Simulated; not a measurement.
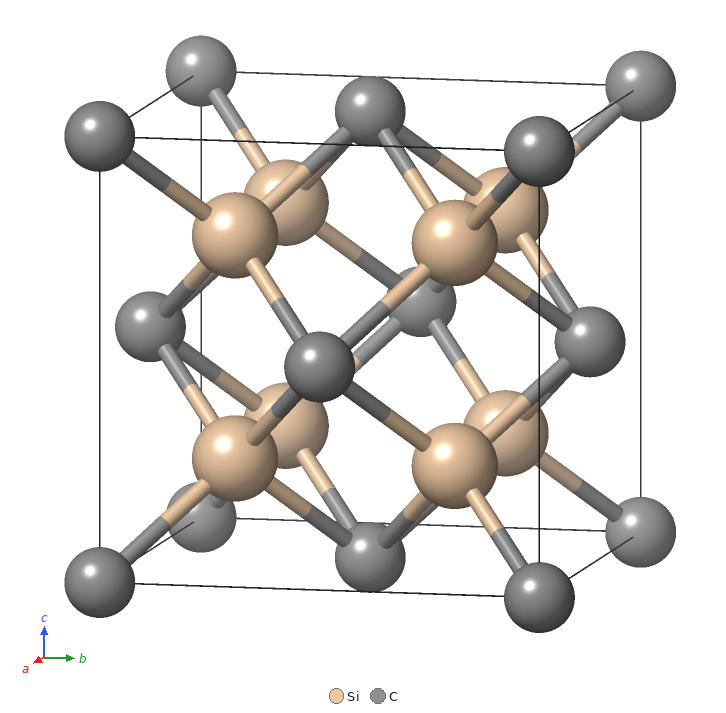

View slightly off an axis, drawn as a ball-and-stick model. The wireframe shows the conventional unit cell. Cell: a = 5.32 Å, b = 5.32 Å, c = 5.32 Å, α = 90.00°, β = 90.00°, γ = 90.00°.

Provenance: a random cell made by a generator, so it need not be a real form of the compound. Earlier steps of the study may have refined or changed the cell and positions. A calculation with the program used it as input.

Q: What can be read from this drawing?

A: This is Si$_{2}$C. The atoms follow space group Fm-3m (No. 225); the Bravais lattice is face-centred cubic. Prototype: antifluorite. Cell content: 8 Si, 4 C, that is 4 formula units. The Si atoms are each bonded to four C in a tetrahedral arrangement at about 2.3 Å. C is coordinated by eight Si in a cubic arrangement at about 2.3 Å. The bonds build a three-dimensional framework.

Electronic-structure method: unnamed code, DFT PBE, scalar-relativistic, plane waves, PAW. Parameters: a cutoff energy of 420 eV, k-points about 0.15 Å⁻¹ apart, Gaussian smearing of 0.1 eV, no spin polarisation.

Q: Metal or not?

A: No gap: in this calculation bands cross the Fermi level.

Q: What does a Bader analysis give?

A: Si +0.63 e; C -1.25 e.

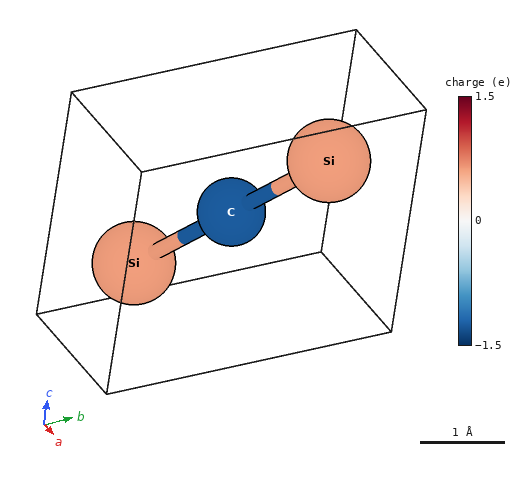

The atoms coloured by those charges. The run's cell of 3 atoms is drawn, so axes and origin can differ from the first picture.

Q: Can this geometry be taken as optimised?

A: Yes. All forces vanish to within 0.01 eV/Å. The pressure is 0.0 GPa, close to zero.

The PBE single point behind this (3 atoms in its input) took 19 s (wall time) on one thread of Arm Neoverse V2, with a peak memory of 0.33 GiB. Launch command: `dft run input.yaml --threads 1 --pin off --max-ram 2560MiB --backend cpu --events-out ev --progress --plain --runs-dir out`. The host was shared, so the time is rough. The program was a development build.
